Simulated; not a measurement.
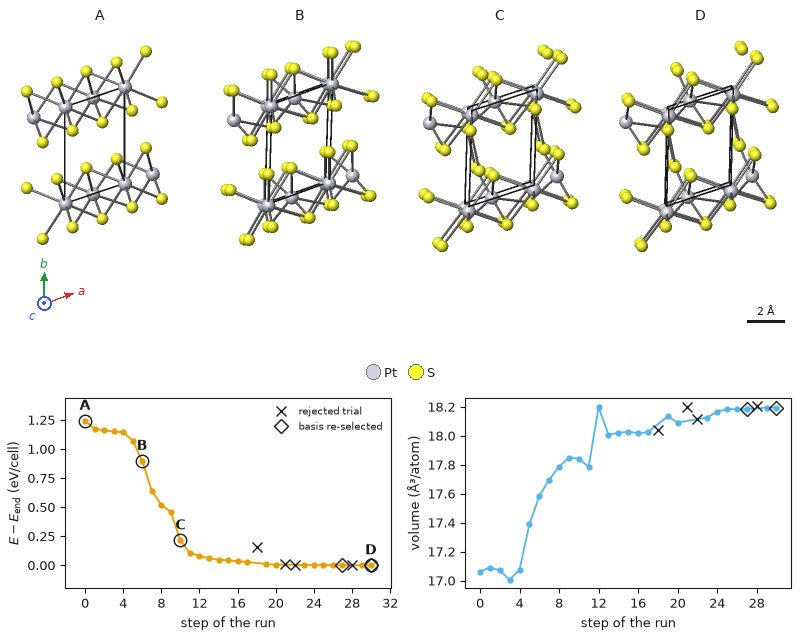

Frames of a relaxation of crystalline PtS2 (built on the 3R (MoS2) bulk type), marked on the history of the run. A ball-and-stick model of the cell of the calculation, reduced to other axes, seen along the c axis. Lengths and directions refer to the drawn axes.

Case: shaken.

Level of theory: DFT, PBEsol, plane waves, PAW. Set-up: plane-wave cutoff 420 eV; k-point mesh 6 × 6 × 4; occupations fermi dirac; smearing width 0.05 eV; no spin polarisation; cell and atoms relaxed; force threshold 0.01 eV/Å; at most 120 steps.

Describe the path.

An S atom moves most relative to the cell: 1.23 Å along [2 1 0]. By element the largest moves are S 1.23 Å, Pt 0.60 Å. The drawn cell changes as follows: a 3.419 → 3.686 Å (+7.8 %), b 5.339 → 5.306 Å (−0.6 %), c 6.008 → 5.968 Å (−0.7 %), α 80.1° → 82.9°, β 90.0° → 89.2°, γ 71.7° → 70.5°; the volume changes by +6.6 %. Some distances before and after: Pt–S 2.506 → 4.207 Å, Pt–S 2.415 → 3.497 Å, S–S 2.947 → 2.140 Å, Pt–Pt 3.459 → 2.664 Å. Bonds break, among them: Pt–S (2.42 → 3.50 Å), Pt–S (2.51 → 4.21 Å). Bond angles that change, for instance: S–Pt–S 133.8° → 93.9°, S–Pt–S 134.0° → 169.5°, S–Pt–S 130.2° → 99.6°. The space group stays P1 (No. 1). The energy falls by 1.243 eV per cell of the calculation in 24 accepted moves (30 points after the start). Largest force component: 0.46 eV/Å at the start, 0.0028 eV/Å at the end. The pressure goes from 0.60 to 0.00 GPa. The line search rejected the trial steps at points 18, 21, 22, 28 of the run, counted from 0. The SCF was repeated twice at an unchanged geometry on a basis and grid sized afresh for the cell, which shifted the energy by 2.3 meV per cell of the calculation at most. From step 0 to 6: a Pt atom moves most (0.42 Å), volume +3.1 %, energy −0.345 eV per cell of the calculation. From step 6 to 10: an S atom moves most (0.73 Å), volume +1.5 %, energy −0.683 eV per cell of the calculation. From step 10 to 30: an S atom moves most (0.21 Å), volume +2.0 %, energy −0.214 eV per cell of the calculation.

```csv
step,"E − E(0), meV/atom","largest force component, eV/Å","pressure, GPa","volume, Å³/atom",note
0,0.00,0.4561,0.60,17.063,
1,-11.27,0.2675,-0.17,17.091,
2,-13.78,0.1856,-0.16,17.071,
3,-15.21,0.0913,0.84,17.006,
4,-16.26,0.1168,0.27,17.076,
5,-28.23,0.5617,-1.56,17.389,
6,-57.46,0.8269,-1.42,17.585,
7,-100.54,0.6213,0.07,17.698,
8,-120.20,1.3846,1.87,17.787,
9,-130.79,1.1041,2.36,17.849,
10,-171.36,0.6566,1.55,17.842,
11,-189.51,0.6756,1.02,17.786,
12,-193.52,0.1938,-0.42,18.198,
13,-196.89,0.2518,-0.02,18.009,
14,-199.04,0.1056,0.02,18.020,
15,-199.91,0.1488,-0.06,18.029,
16,-201.04,0.1727,-0.01,18.018,
17,-202.35,0.1692,-0.04,18.026,
18,-180.84,1.1286,2.43,18.040,rejected
19,-205.13,0.2041,-0.28,18.135,
21,-205.61,0.1502,-0.09,18.198,rejected
22,-206.02,0.1809,0.01,18.119,rejected
23,-206.54,0.0216,-0.03,18.127,
24,-206.61,0.0254,0.03,18.168,
25,-206.69,0.0125,-0.01,18.185,
26,-206.71,0.0057,-0.01,18.183,
27,-207.09,0.0058,0.03,18.183,"same geometry, new basis"
28,-207.09,0.0110,-0.01,18.203,rejected
29,-207.10,0.0028,0.00,18.195,
30,-207.10,0.0028,0.00,18.195,"same geometry, new basis"
```

Run time: the PBEsol relaxation behind this (6 atoms in its input) needed 5.9 min of wall time on 2 threads of Arm Neoverse V2, with a peak memory of 0.5 GiB. The command was `dft run input.yaml --threads 2 --pin off --max-ram 2211MiB --backend cpu --events-out ev --progress --plain --runs-dir out`. The host was shared, and the program was a development build.
